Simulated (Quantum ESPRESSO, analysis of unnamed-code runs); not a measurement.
## HfO2 (P2_1/c), nudged elastic band: V_O hop (2.5 Å) (q = 0) (Quantum ESPRESSO)

How high is the barrier when O changes place in HfO2 (P2_1/c)? The case: V_O hop (2.5 Å), charge 0, in a cell of 48 host atoms with 1 O taken out.

Method: Quantum ESPRESSO plane-wave DFT, PBEsol, GBRV 1.5 PBEsol potentials; nudged elastic band between two relaxed defect structures, in Quantum ESPRESSO 7.5.

## Step 1: Starting point

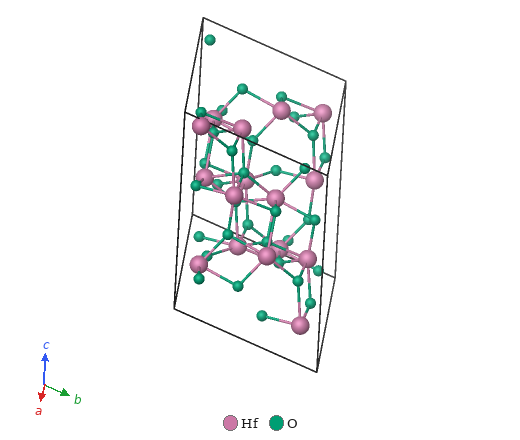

The cell as given, slightly off an axis (hafnium pink, oxygen teal). Bonds to atoms that aren't drawn are left out. Some periodic images of atoms are drawn too.

The cell holds 47 atoms: 16 Hf and 31 O. Cell: a = 9.411 Å, b = 8.427 Å, c = 9.411 Å, α = 110.9°, β = 113.5°, γ = 108.4°. It derives from HfO2 (space group P2_1/c). Nearest the centre at fractional (0.641, 0.628, 0.701): O31 at 1.27 Å, Hf8 at 1.69 Å, Hf10 at 1.71 Å, O22 at 2.56 Å, O20 at 2.65 Å, Hf3 at 2.66 Å, O38 at 2.69 Å, O24 at 2.82 Å.

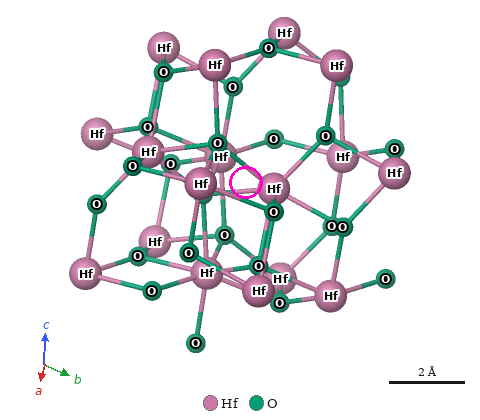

The atoms within 5 Å of the centre. A ring marks the middle of the ideal hop wherever no atom is near it.

The cell's shortest repeat is 8.4 Å.

## Step 2: Relaxation of the start point, charge 0

A barrier is counted from a minimum, so both ends are relaxed first. Small random displacements break the symmetry of the ideal sites, so that the defect can distort if it gains by it.

Contents of pw.in:

```
&CONTROL
  calculation = 'relax'
  prefix = 'pwscf'
  outdir = './tmp'
  pseudo_dir = './pseudo'
  tprnfor = .true.
  disk_io = 'low'
  nstep = 70
  forc_conv_thr = 0.0012
  etot_conv_thr = 0.0001
/
&SYSTEM
  ibrav = 0
  nat = 47
  ntyp = 2
  ecutwfc = 36
  ecutrho = 288
  nbnd = 193
  occupations = 'fixed'
  nosym = .true.
/
&ELECTRONS
  conv_thr = 5d-08
  electron_maxstep = 100
  mixing_beta = 0.5
/
&IONS
  ion_dynamics = 'bfgs'
/
ATOMIC_SPECIES
Hf   178.4900 hf_pbesol_v1.uspp.F.UPF
O     15.9990 o_pbesol_v1.2.uspp.F.UPF
CELL_PARAMETERS angstrom
  -5.9416700219    5.1632183080    5.1583953540
   4.2040263251   -5.1632183080    5.1655566081
   5.9416700219    5.1632183080   -5.1583953540
ATOMIC_POSITIONS crystal
Hf     0.0826846387    0.4926019833    0.8675515790
Hf     0.0826846387    0.9926019833    0.3675515790
Hf     0.5844084282    0.4915541547    0.3702292635
Hf     0.5855223344    0.9918887040    0.8672820142
Hf     0.3749495956    0.2573980167    0.8400826553
Hf     0.3749495956    0.7573980167    0.3400826553
Hf     0.8749495956    0.2573980167    0.3400826553
Hf     0.8727530569    0.7575715318    0.8368622624
Hf     0.4173153613    0.0073980167    0.1324484210
Hf     0.4176581380    0.5052157119    0.6294133870
Hf     0.9150641302    0.0032176899    0.6290412458
Hf     0.9173153613    0.5073980167    0.1324484210
Hf     0.1250504044    0.2426019833    0.1599173447
Hf     0.1250504044    0.7426019833    0.6599173447
Hf     0.6273286955    0.2431507350    0.6584294075
Hf     0.6250504044    0.7426019833    0.1599173447
O      0.3651648285    0.2144150034    0.5958071646
O      0.3615726824    0.7141022888    0.0938855746
O      0.8615726824    0.2141022888    0.0938855746
O      0.8628575047    0.7139120091    0.5972595581
O      0.3797832858    0.0358977112    0.8974703936
O      0.3780980652    0.5327712991    0.3935088151
O      0.8797832858    0.0358977112    0.3974703936
O      0.8780389939    0.5318234312    0.8968180592
O      0.1409367707    0.2880637681    0.4053501790
O      0.1360402806    0.7868211000    0.9071814300
O      0.6384273176    0.2858977112    0.9061144254
O      0.6398293830    0.7831765220    0.4062524982
O      0.1202167142    0.4641022888    0.1025296064
O      0.1202167142    0.9641022888    0.6025296064
O      0.6214887563    0.4624654880    0.6047972759
O      0.6216108219    0.9683364028    0.1053435347
O      0.3375320021    0.2008740207    0.2057614505
O      0.3377849421    0.7012726569    0.7041840563
O      0.8393410070    0.2053133674    0.7074563250
O      0.8393410070    0.7053133674    0.2074563250
O      0.5021429576    0.0446866326    0.3840276395
O      0.4993543562    0.5457787575    0.8827297415
O      1.0000183885    0.0455963746    0.8814233496
O      1.0021429576    0.5446866326    0.3840276395
O      0.1606589930    0.2946866326    0.7925436750
O      0.1606589930    0.7946866326    0.2925436750
O      0.6597530557    0.2904402322    0.2909110184
O     -0.0021429576    0.4553133674    0.6159723605
O     -0.0025639609    0.9576501063    0.1142311242
O      0.4978570424    0.4553133674    0.1159723605
O      0.4981002126    0.9575238890    0.6141052068
K_POINTS gamma
```

Command:

```sh
OMP_NUM_THREADS=1 mpirun -n 4 pw.x -in pw.in > pw.out
```

Log:

```text
[shortened: banners, details of potentials and solvers, and blank lines are left out]
     gamma-point specific algorithms are used
     one sub-group per band group will be used
     scalapack distributed-memory algorithm (size of sub-group:  2*  2 procs)
     bravais-lattice index     =            0
     lattice parameter (alat)  =      17.7847  a.u.
     unit-cell volume          =    3650.0307 (a.u.)^3
     number of atoms/cell      =           47
     number of atomic types    =            2
     number of electrons       =       378.00
     number of Kohn-Sham states=          193
     kinetic-energy cutoff     =      36.0000  Ry
     charge density cutoff     =     288.0000  Ry
     scf convergence threshold =      5.0E-08
     mixing beta               =       0.5000
     number of iterations used =            8  plain     mixing
     energy convergence thresh.=      1.0E-04
     force convergence thresh. =      1.2E-03
     Exchange-correlation= SLA  PW   PSX  PSC
                           (   1   4  10   8   0   0   0)
     nstep                     =           70
     crystal axes: (cart. coord. in units of alat)
               a(1) = (  -0.631338   0.548623   0.548110 )
               a(2) = (   0.446703  -0.548623   0.548871 )
               a(3) = (   0.631338   0.548623  -0.548110 )
     PseudoPot. # 1 for Hf read from file:
     hf_pbesol_v1.uspp.F.UPF
     Pseudo is Ultrasoft + core correction, Zval = 12.0
[...]
PseudoPot. # 2 for O  read from file:
     o_pbesol_v1.2.uspp.F.UPF
     Pseudo is Ultrasoft + core correction, Zval =  6.0
[...]
atomic species   valence    mass     pseudopotential
     Hf               12.00   178.49000     Hf( 1.00)
     O                 6.00    15.99900     O ( 1.00)
     No symmetry found
     site n.     atom                  positions (alat units)
         1        Hf     tau(   1) = (   0.7155632   0.2510686  -0.1598186  )
         2        Hf     tau(   2) = (   0.6232457  -0.2975543   0.3886723  )
         3        Hf     tau(   3) = (   0.0843593   0.2540582   0.3871939  )
         4        Hf     tau(   4) = (   0.6209653   0.2528689   0.3899839  )
         5        Hf     tau(   5) = (   0.4086367   0.5253801  -0.1136659  )
         6        Hf     tau(   6) = (   0.3163192  -0.0232428   0.4348250  )
         7        Hf     tau(   7) = (  -0.2227014   0.5253801   0.4344446  )
         8        Hf     tau(   8) = (   0.3157503   0.5223131   0.4354815  )
[...]
number of k points=     1
                       cart. coord. in units 2pi/alat
        k(    1) = (   0.0000000   0.0000000   0.0000000), wk =   2.0000000
     Dense  grid:   150556 G-vectors     FFT dimensions: ( 100,  90, 100)
     Smooth grid:    53237 G-vectors     FFT dimensions: (  72,  64,  72)
     Check: negative core charge=   -0.000005
     starting charge     345.9999, renormalised to     378.0000
     Self-consistent Calculation
     iteration #  1     ecut=    36.00 Ry     beta= 0.50
     total energy              =   -3541.00902320 Ry
     estimated scf accuracy    <      16.13031616 Ry
     iteration #  2     ecut=    36.00 Ry     beta= 0.50
     total energy              =   -3542.94724309 Ry
     estimated scf accuracy    <       2.22483804 Ry
     iteration #  3     ecut=    36.00 Ry     beta= 0.50
     total energy              =   -3543.26751017 Ry
     estimated scf accuracy    <       0.11235789 Ry
[...]
estimated scf accuracy    <       0.00000319 Ry
     iteration # 10     ecut=    36.00 Ry     beta= 0.50
     total energy              =   -3543.30277596 Ry
     estimated scf accuracy    <       0.00000060 Ry
[... 136 further cycles ...]
     iteration #  7     ecut=    36.00 Ry     beta= 0.50
     total energy              =   -3543.32668329 Ry
     estimated scf accuracy    <          2.1E-09 Ry
     iteration #  8     ecut=    36.00 Ry     beta= 0.50
     End of self-consistent calculation
          k = 0.0000 0.0000 0.0000 (  6643 PWs)   bands (ev):
   -49.3866 -49.3691 -49.3619 -49.3542 -49.3470 -49.3458 -49.3410 -49.3389
   -49.3343 -49.3323 -49.3303 -49.3275 -49.3245 -49.3006 -49.2354 -49.0570
   -18.5069 -18.4831 -18.4534 -18.4146 -18.4100 -18.4066 -18.3762 -18.3529
   -18.3503 -18.3428 -18.3347 -18.3296 -18.3180 -18.3063 -18.2815 -18.2522
   -18.2343 -18.2277 -18.2193 -18.2138 -18.2011 -18.1556 -18.1387 -18.1323
   -18.1117 -18.1065 -18.0964 -18.0861 -18.0627 -18.0556 -18.0366 -18.0210
   -18.0176 -18.0144 -18.0105 -17.9970 -17.9924 -17.9878 -17.9788 -17.9572
   -17.9542 -17.9362 -17.9268 -17.9074 -17.8994 -17.8868 -17.8033 -17.6794
[...]
15.4915
     highest occupied, lowest unoccupied level (ev):    13.6010   15.1571
!    total energy              =   -3543.32668329 Ry
     estimated scf accuracy    <          2.1E-10 Ry
     The total energy is the sum of the following terms:
     one-electron contribution =    -557.94734596 Ry
     hartree contribution      =     496.26729429 Ry
     xc contribution           =   -1431.49745785 Ry
     ewald contribution        =   -2050.14917377 Ry
     convergence has been achieved in   8 iterations
     Forces acting on atoms (cartesian axes, Ry/au):
     atom    1 type  1   force =    -0.00076844    0.00077224   -0.00041221
     atom    2 type  1   force =    -0.00047880   -0.00080558    0.00023508
     atom    3 type  1   force =     0.00036450    0.00031165    0.00031309
     atom    4 type  1   force =     0.00080981   -0.00027510   -0.00082953
     atom    5 type  1   force =     0.00050992    0.00011296   -0.00028321
     atom    6 type  1   force =     0.00074636    0.00058684    0.00012645
     atom    7 type  1   force =     0.00029947   -0.00110926    0.00017195
     atom    8 type  1   force =    -0.00053974    0.00072077   -0.00005093
[...]
Total force =     0.006159     Total SCF correction =     0.000058
     Energy error            =      8.3E-05 Ry
     Gradient error          =      1.3E-03 Ry/Bohr
     number of scf cycles    =  18
     number of bfgs steps    =  17
     energy             old  =   -3543.3266001497 Ry
     energy             new  =   -3543.3266832918 Ry
     CASE: energy            _new < energy            _old
     new trust radius        =       0.0088519727 bohr
     new conv_thr            =       0.0000000005 Ry
ATOMIC_POSITIONS (crystal)
Hf               0.0826297006        0.4938843295        0.8672884244
Hf               0.0830879938        0.9916384605        0.3674475923
Hf               0.5817168636        0.4941318842        0.3673930478
Hf               0.5847878303        0.9908433658        0.8675896989
Hf               0.3749480497        0.2561262781        0.8398973670
Hf               0.3746843064        0.7564800814        0.3388307277
Hf               0.8750510907        0.2578501393        0.3405835468
Hf               0.8676601889        0.7557020751        0.8380132439
[...]
Check: negative core charge=   -0.000004
     Self-consistent Calculation
     iteration #  1     ecut=    36.00 Ry     beta= 0.50
     total energy              =   -3543.32672981 Ry
     estimated scf accuracy    <       0.00006916 Ry
     iteration #  2     ecut=    36.00 Ry     beta= 0.50
     total energy              =   -3543.32673755 Ry
     estimated scf accuracy    <       0.00001120 Ry
     iteration #  3     ecut=    36.00 Ry     beta= 0.50
     total energy              =   -3543.32673971 Ry
     estimated scf accuracy    <       0.00000210 Ry
[...]
estimated scf accuracy    <       0.00000005 Ry
     iteration #  6     ecut=    36.00 Ry     beta= 0.50
     total energy              =   -3543.32674006 Ry
     estimated scf accuracy    <          7.0E-09 Ry
     iteration #  7     ecut=    36.00 Ry     beta= 0.50
     total energy              =   -3543.32674006 Ry
     estimated scf accuracy    <          1.5E-09 Ry
     iteration #  8     ecut=    36.00 Ry     beta= 0.50
     End of self-consistent calculation
          k = 0.0000 0.0000 0.0000 (  6643 PWs)   bands (ev):
   -49.3874 -49.3679 -49.3628 -49.3537 -49.3464 -49.3458 -49.3411 -49.3385
   -49.3329 -49.3316 -49.3303 -49.3270 -49.3236 -49.3014 -49.2332 -49.0567
   -18.5067 -18.4829 -18.4533 -18.4144 -18.4099 -18.4064 -18.3759 -18.3525
   -18.3501 -18.3426 -18.3343 -18.3295 -18.3176 -18.3060 -18.2811 -18.2521
   -18.2340 -18.2276 -18.2190 -18.2136 -18.2013 -18.1552 -18.1386 -18.1318
   -18.1113 -18.1061 -18.0959 -18.0860 -18.0626 -18.0555 -18.0365 -18.0208
   -18.0174 -18.0142 -18.0103 -17.9967 -17.9923 -17.9873 -17.9785 -17.9564
   -17.9541 -17.9358 -17.9267 -17.9070 -17.8987 -17.8868 -17.8028 -17.6788
[...]
15.4935
     highest occupied, lowest unoccupied level (ev):    13.6041   15.1558
!    total energy              =   -3543.32674006 Ry
     estimated scf accuracy    <          6.9E-11 Ry
     The total energy is the sum of the following terms:
     one-electron contribution =    -558.02703651 Ry
     hartree contribution      =     496.30849888 Ry
     xc contribution           =   -1431.49943168 Ry
     ewald contribution        =   -2050.10877075 Ry
     convergence has been achieved in   8 iterations
     Forces acting on atoms (cartesian axes, Ry/au):
     atom    1 type  1   force =    -0.00066721    0.00058491   -0.00025020
     atom    2 type  1   force =    -0.00058264   -0.00054102   -0.00008906
     atom    3 type  1   force =     0.00025179   -0.00000910    0.00012855
     atom    4 type  1   force =     0.00057929    0.00023985   -0.00020629
     atom    5 type  1   force =     0.00007550    0.00032436   -0.00005647
     atom    6 type  1   force =     0.00085916    0.00048509    0.00036817
     atom    7 type  1   force =     0.00018123   -0.00074628    0.00002935
     atom    8 type  1   force =    -0.00026144    0.00044136   -0.00015669
[...]
Total force =     0.005032     Total SCF correction =     0.000029
     Energy error            =      5.7E-05 Ry
     Gradient error          =      1.1E-03 Ry/Bohr
     bfgs converged in  19 scf cycles and  18 bfgs steps
     (criteria: energy <  1.0E-04 Ry, force <  1.2E-03 Ry/Bohr)
     End of BFGS Geometry Optimization
     Final energy             =   -3543.3267400604 Ry
Begin final coordinates
ATOMIC_POSITIONS (crystal)
Hf               0.0826297006        0.4938843295        0.8672884244
Hf               0.0830879938        0.9916384605        0.3674475923
Hf               0.5817168636        0.4941318842        0.3673930478
Hf               0.5847878303        0.9908433658        0.8675896989
Hf               0.3749480497        0.2561262781        0.8398973670
Hf               0.3746843064        0.7564800814        0.3388307277
Hf               0.8750510907        0.2578501393        0.3405835468
Hf               0.8676601889        0.7557020751        0.8380132439
[...]
End final coordinates
   JOB DONE.
```

Run time: 6.4 min. Hardware: 4 MPI ranks of Arm Neoverse V1, shared host; peak memory 1.4 GiB; 25 min of CPU time.

The steps of the relaxation:

```csv
step,energy less that of the first step (eV)
0,0.0000
1,-0.1439
2,-0.2120
3,-0.2337
4,-0.2495
5,-0.2592
6,-0.2683
7,-0.2761
8,-0.2844
9,-0.2927
10,-0.3005
11,-0.3069
12,-0.3121
13,-0.3164
14,-0.3199
15,-0.3224
16,-0.3241
17,-0.3253
18,-0.3260
```

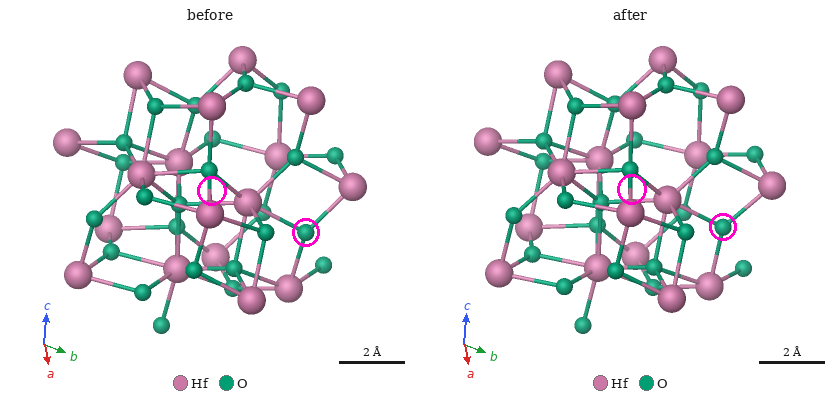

Before and after: the atoms that start within 5 Å of the centre. O39, which moves most, is ringed if it is among them. A ring with no atom in it marks the middle of the ideal hop.

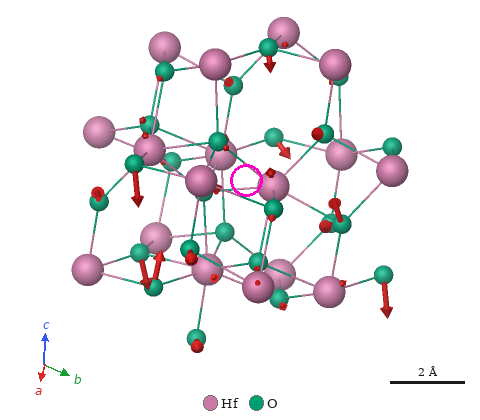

Displacements in the relaxation near the centre, exaggerated; the longest in the cell stands for 0.21 Å. A ring marks the middle of the ideal hop wherever no atom is near it.

The atoms that moved most (Å):

```csv
atom,dx,dy,dz,length
O39,0.091,-0.113,-0.148,0.207
O47,-0.080,0.142,0.052,0.171
O35,-0.075,-0.111,0.093,0.164
O44,-0.067,0.101,0.085,0.148
O33,-0.045,-0.106,0.086,0.144
O41,0.060,0.103,-0.077,0.142
O37,0.062,-0.096,-0.078,0.138
O43,0.093,0.083,-0.053,0.136
```

Neighbours of O31 at the end:

```csv
atom,distance (Å)
Hf10,2.122
Hf8,2.151
Hf15,2.160
Hf3,2.243
O24,2.542
O20,2.616
O17,2.629
O22,2.723
```

This step gave:

* highest filled level: 13.60 eV
* lowest empty level: 15.16 eV
* r.m.s. move of the farther half of the atoms: 0.07408 Å
* largest move from the ideal geometry of this structure, a common shift of the far atoms taken out: 0.2354 Å

The relaxation gained 0.326 eV and ended with a largest force component of 0.029 eV/Å.

[end of part 1 of 3]

[Logs are printed without paths, hosts, clocks, repeated set-up lines and the standing remarks that a program may print on its own settings, such as how far it seeks lower states.]

[Hosts, paths, dates, database ids (printed as entryN), source tags and the programs' standing remarks are cut or masked in the printed files.]
